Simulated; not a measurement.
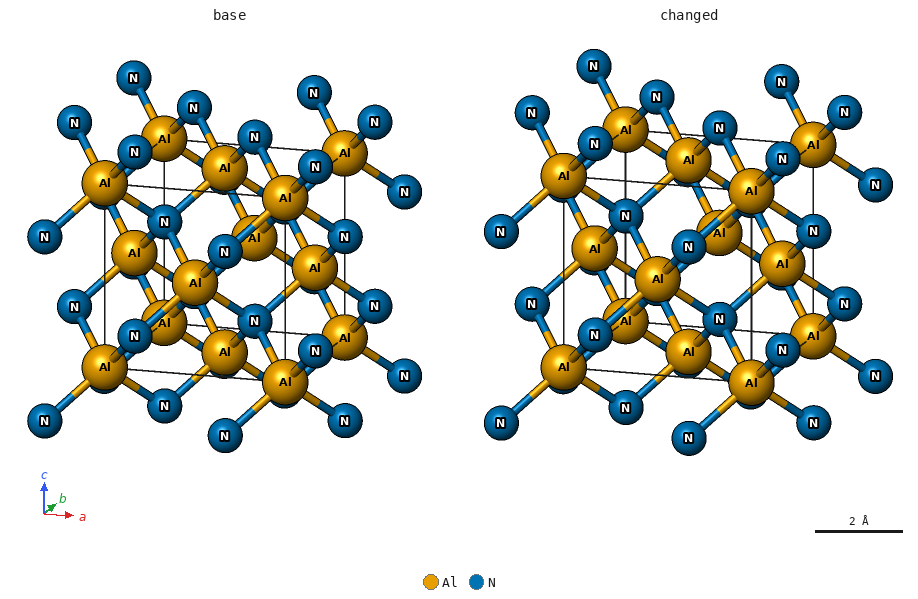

Left: a crystal of AlN (built on the zincblende type) at its r2SCAN-relaxed geometry. Right: the same structure after one change, at the same scale. Style: ball-and-stick. Shown: the conventional cell (4 times the calculation's cell), slightly off an axis. Lengths and directions refer to the drawn axes.

Computed with DFT, PBE, plane waves, PAW. Settings: plane-wave cutoff 420 eV; k-point mesh 10 × 10 × 10; occupations fermi dirac; smearing width 0.02 eV; no spin polarisation.

Question: What was changed?

Answer: All lengths are scaled by +4.0 % (volume +12.5 %). The atoms were relaxed with r2SCAN under that strain, and this is a single point on that geometry.

Question: How do the computed properties respond?

Answer: It costs 50.9 meV per atom. Pressure: 4.6 GPa before, −15.1 GPa after. All forces vanish by symmetry. Among the bonded contacts that change: Al–N 1.892 → 1.968 Å. The space group stays F-43m (No. 216).

Time and hardware: of two timed runs behind this (PBE single point; inputs of 2 atoms), the shorter needed 0.58 s of wall time and the longer 0.69 s, on 2 threads of AMD EPYC 7R13 (Zen 3). The hosts were shared, and the program was a development build.
